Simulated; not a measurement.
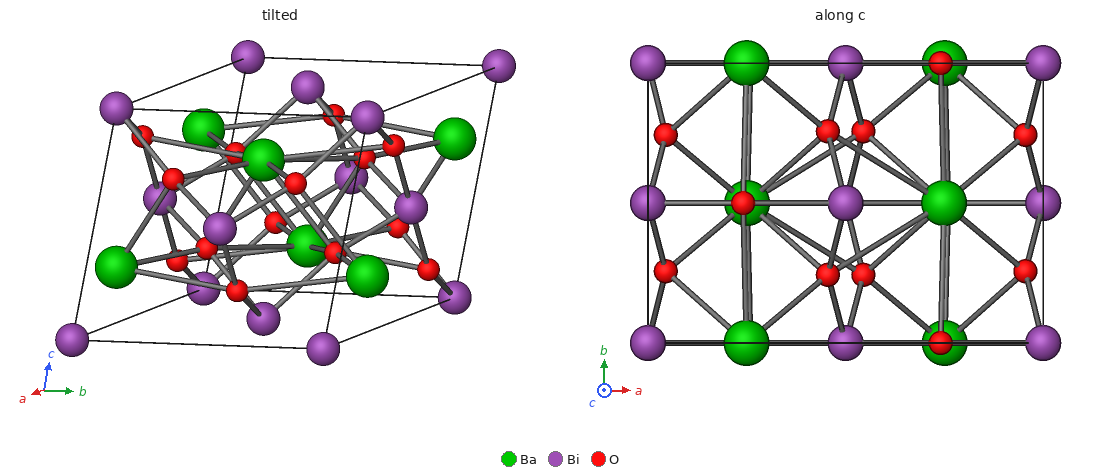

Shown here is a ball-and-stick view of the crystal, taken slightly off an axis and along the c axis. One conventional unit cell is framed, with atoms on its boundary repeated.

Cell dimensions are a = 10.62 Å, b = 6.13 Å, c = 6.19 Å, α = 90.00°, β = 125.39°, γ = 90.00°.

The bonds drawn are Ba–O up to 3.49 Å, Bi–O up to 2.78 Å (cut-off distances).

> Find the formula by counting the atoms in the cell.

BaBiO3. The cell holds 4 Ba, 4 Bi, 12 O, counting shared atoms by their share.

> What kind of lattice is this?

Base-centred monoclinic.

> What space-group symmetry does the structure have?

C2/m (No. 12), with Ba on 4i, Bi on 2a, Bi on 2d, O on 4i and O on 8j.

The initial geometry was a structure as deposited in the Crystallography Open Database. Earlier steps of the study may have refined or changed the cell and positions. A calculation with the program used it as input.

The run behind this (10 atoms in its input) took 13 s of wall time on 4 threads of AMD EPYC 9R45 (Zen 5), with a peak memory of 1.5 GiB. The host was shared, so the time is rough. The program was a development build.
